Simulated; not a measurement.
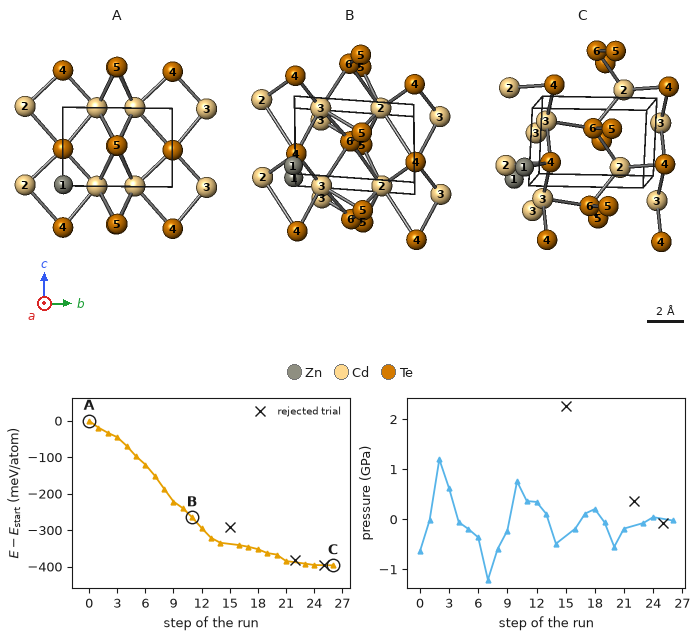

Frames of a relaxation of crystalline ZnCd2Te3 (built on the YB2Ru3-191 type type), marked on the history of the run. The picture is a ball-and-stick view of the cell of the calculation, seen along the a axis.

Case: shaken.

Theory: DFT, PBEsol, plane waves, PAW. (plane-wave cutoff 420 eV; k-point mesh 6 × 6 × 4; occupations fermi dirac; smearing width 0.05 eV; no spin polarisation; cell and atoms relaxed; force threshold 0.01 eV/Å; at most 120 steps)

> Describe the path.

The run was cut off at its time limit before the relaxation converged, so the last structure is only a point on the way. The largest move relative to the cell is that of Cd3, 2.12 Å along [−1 −1 −1]. Largest moves by element: Cd 2.12 Å, Te 1.81 Å, Zn 1.06 Å. Cell: a 7.037 → 6.217 Å (−11.7 %), b 7.102 → 6.927 Å (−2.5 %), c 4.416 → 4.393 Å (−0.5 %), β 89.8° → 77.8°, γ 119.7° → 106.5°. Volume −7.7 %. Some distances before and after: Cd3–Te5 3.174 → 5.866 Å, Cd3–Te6 3.056 → 4.928 Å, Te4–Te5 3.559 → 5.340 Å, Cd2–Te4 3.206 → 4.861 Å. New near contacts form, among them: Zn1–Te4 (3.99 → 2.63 Å), Zn1–Te5 (4.24 → 2.70 Å), Zn1–Te5 (4.31 → 2.75 Å). Near contacts open, among them: Cd2–Te4 (3.21 → 4.86 Å), Cd3–Te6 (3.06 → 4.93 Å). Bond angles that change, for instance: Cd2–Te4–Cd3 172.8° → 73.2°, Te4–Cd2–Te5 73.9° → 129.4°, Cd2–Te6–Cd3 178.4° → 136.9°. The space group stays P1 (No. 1). Over 23 accepted moves (26 points after the start) the energy falls by 396 meV per atom. Largest force component: 0.37 eV/Å at the start, 0.062 eV/Å at the end. The pressure goes from −0.64 to −0.02 GPa. The line search rejected the trial steps at points 15, 22, 25 of the run, counted from 0. Cost: 25 min on 2 threads of Arm Neoverse V1, on a shared host, peak memory 1 GiB. From step 0 to 11: Te4 moves most (1.16 Å), volume −7.8 %, energy −265 meV per atom. From step 11 to 26: Cd3 moves most (1.27 Å), volume +0.1 %, energy −131 meV per atom.
